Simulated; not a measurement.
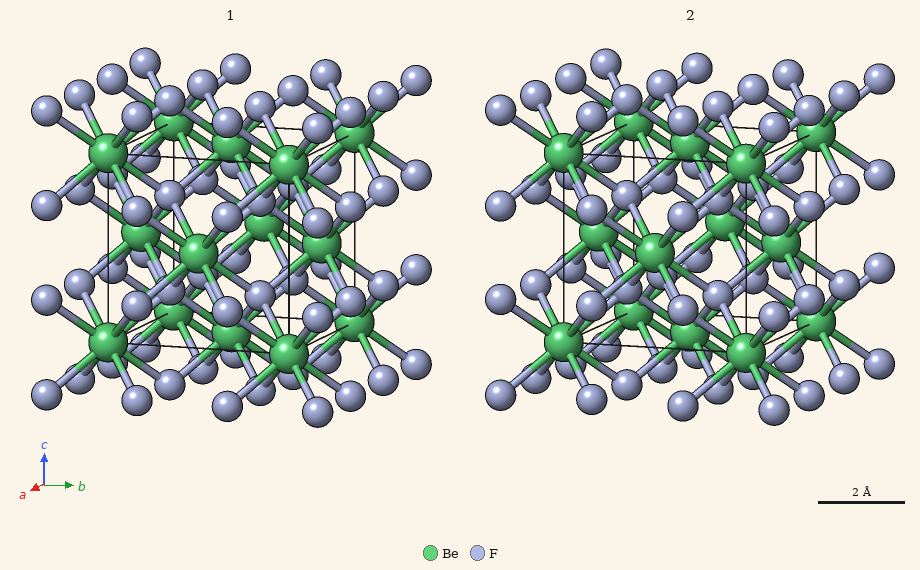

Two geometries of crystalline BeF$_{2}$ (built on the fluorite type) at its r2SCAN-relaxed geometry: one is the relaxed structure, the other was perturbed away from it. A ball-and-stick model of the conventional cell (4 times the calculation's cell), seen slightly off an axis. Lengths and directions refer to the drawn axes.

Computed with DFT, r2SCAN, plane waves, PAW. Set-up: plane-wave cutoff 500 eV; k-point mesh 10 × 10 × 10; occupations fixed; no spin polarisation.

Which one is perturbed?

Structure 2 is the perturbed one. The cell is strained by +2.5 % along [1 −1 0], −2.5 % along [1 1 0], none along the third axis (volume −0.1 %). The atoms were relaxed with r2SCAN under that strain, and this is a single point on that geometry. Energy change: −6.9 meV per atom. The pressure goes from 0.0 to 0.3 GPa. The principal stresses (compression positive) are 5.8 GPa along [1 −1 0], 0.5 GPa along c, −5.5 GPa along [1 1 0]. The forces stay under 0.01 eV/Å. Among the bonded contacts that change: Be–F 1.958 → 1.917 to 1.999 Å. The space group (tolerance 0.01 Å) goes from Fm-3m (No. 225) to Immm (No. 71).

Cost: of two timed runs behind this (r2SCAN single point; inputs of 3 atoms), the shorter took 0.83 s of wall time and the longer 2.1 s, on 4 threads of Arm Neoverse V1. Launch command: `dft run input.yaml --threads 4 --pin off --max-ram 4608MiB --backend cpu --events-out ev --progress --plain --runs-dir out`. The hosts were shared, and the program was a development build.
